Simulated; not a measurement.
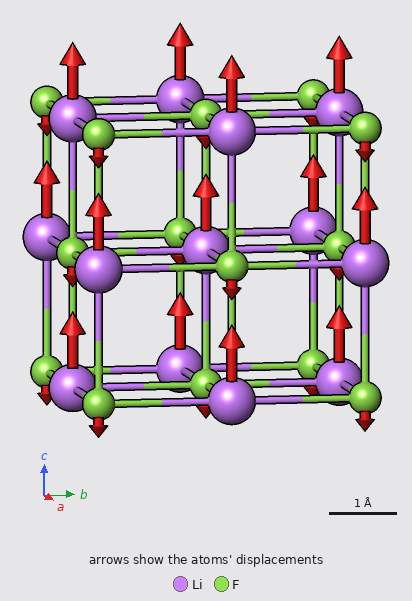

One vibrational mode of solid LiF (a generated structure) at the zone centre. The red arrows give the relative displacements of the atoms. Style: ball-and-stick. Shown: the conventional cell (4 times the calculation's cell), slightly off an axis. Lengths and directions refer to the drawn axes.

Theory: DFT PBE, scalar-relativistic, plane waves, PAW. Settings: plane-wave cutoff 420 eV; k-point mesh 12 × 12 × 12; occupations fixed; no spin polarisation.

Frequencies are those without the non-analytic (LO–TO) term.

**What mode is this, and where does it lie in the spectrum?**

This is the T₁u mode (triply degenerate; one member of the set is drawn) at 266 cm⁻¹, the only optical level, infrared-active by symmetry. The Li sublattice moves against the F sublattice, along c; it stretches short F–Li bonds (2.03 Å); the kinetic energy is shared as Li 73 %, F 27 %. Its infrared intensity is 15 (D/Å)²/amu for the set. The value is the transverse one; the longitudinal partner lies at 619 cm⁻¹.

Time and hardware: the PBE phonon run behind this took 2.2 min (wall time) on one thread of Arm Neoverse V2, with a peak memory of 0.85 GiB. Command: `dft run input.yaml --threads 1 --pin off --max-ram 2560MiB --backend cpu --events-out ev --progress --plain --runs-dir out`. The host was shared, and the program was a development build.
